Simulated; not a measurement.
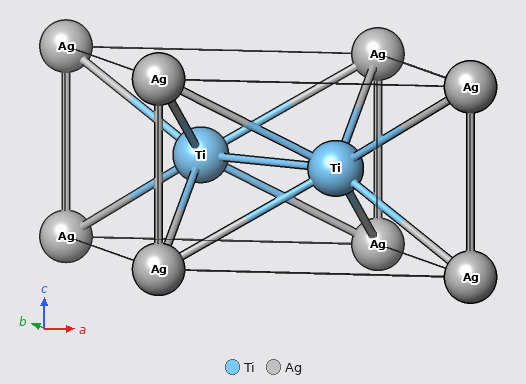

Shown here is a ball-and-stick view of the crystal, taken slightly off an axis. Lines trace the edges of the conventional unit cell. Cell: a = 4.67 Å, b = 4.67 Å, c = 2.79 Å, α = 90.00°, β = 90.00°, γ = 120.00°.

Origin of the cell: a structure type filled with these elements by a generator (whether the compound takes this form wasn't checked). Earlier steps of the study may have refined or changed the cell and positions. An electronic-structure calculation with the program was run on it.

Caption:

Answer. The formula is Ti$_{2}$Ag. It belongs to space group P6/mmm (No. 191) and has a primitive hexagonal lattice. Type of structure: AlB₂ type. It has 3 atoms to the cell (2 Ti, 1 Ag). The neighbours of Ti are six Ag and five Ti (about 3.0 Å to Ag, 2.7 to 2.8 Å to Ti). Ag bonds to twelve Ti and two Ag (about 3.0 Å to Ti, 2.8 Å to Ag). The bonds build a three-dimensional framework.

All computed values are from DFT PBE, scalar-relativistic, plane waves, PAW. Settings: E_cut = 420 eV, k-mesh 12×12×18, Gaussian smearing of 0.1 eV, collinear spins.

Which atoms carry magnetic moments in this run, and how do they order?

Answer. The state reached is ferromagnetic. Sizes: Ti 1.1 μB; net moment 2.9 μB in the run's cell of 3 atoms.

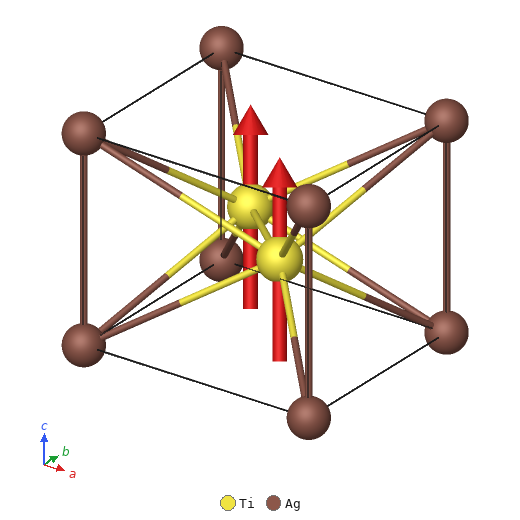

Site moments above 0.25 μB as arrows, small induced ones on non-metal atoms left out (red along the largest or up, blue against, purple across). The run's cell of 3 atoms is drawn.

What is the band gap, if any?

Answer. A metal: bands cross the Fermi level.

How are the electrons shared out in a Bader analysis?

Answer. Ti +0.57 e; Ag -1.14 e.

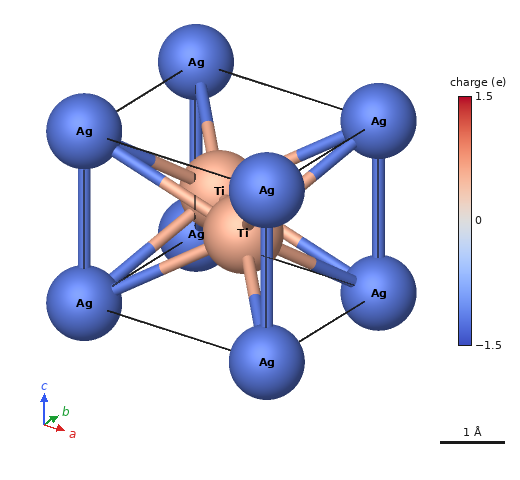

The atoms coloured by those charges. The run's cell of 3 atoms is drawn.

Has the structure come to rest?

Answer. Yes. All forces vanish to within 0.01 eV/Å. The pressure is 0.0 GPa, close to zero.

Time and hardware: the run behind this (3 atoms in its input, 2 SCF iterations) took 57 s on one thread of Arm Neoverse V2, with a peak memory of 0.64 GiB. Launch command: `dft run input.yaml --threads 1 --pin off --max-ram 2560MiB --backend cpu --events-out ev --progress --plain --runs-dir out`. The host was shared, so the time is rough. The program was a development build.
